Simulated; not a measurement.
System: zincblende GaN, space group F-43m, 2 atoms in the primitive cell; at the first point, cubic a = 4.498 Å, relaxed at zero pressure beforehand. The cell is squeezed uniformly and kept in this structure, whether or not it stays the stable one. Level of theory: PBEsol, all-electron LAPW, no spin polarisation, no spin-orbit coupling, 15×15×15 k mesh, Fermi-Dirac smearing of 0.08 eV.

How will the gap change from 0 GPa to 399 GPa?

The gap grows from 1.72 eV at 0 GPa to 3.31 eV at 399 GPa.

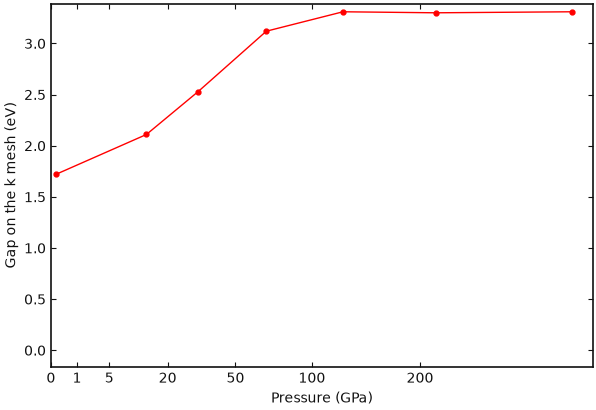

Smallest gap on the k mesh (the pressure axis goes as the square root).

| pressure | gap (eV) | V/V0 |
| --- | --- | --- |
| 0 GPa | 1.72 | 1.00 |
| 13 GPa | 2.11 | 0.94 |
| 32 GPa | 2.53 | 0.88 |
| 68 GPa | 3.12 | 0.80 |
| 125 GPa | 3.31 | 0.72 |
| 218 GPa | 3.30 | 0.64 |
| 399 GPa | 3.31 | 0.55 |

LDA, GGA and most meta-GGA functionals understate gaps. The usual form of GaN is wurtzite. A mesh with an odd division misses points of the zone boundary, where band edges can lie.

Run times: 6 timed runs behind this (inputs of 2 atoms) needed 40 to 46 s of wall time each (median 45 s), on one thread of Arm Neoverse V1. The hosts were shared, so the times are rough. The program was a development build.
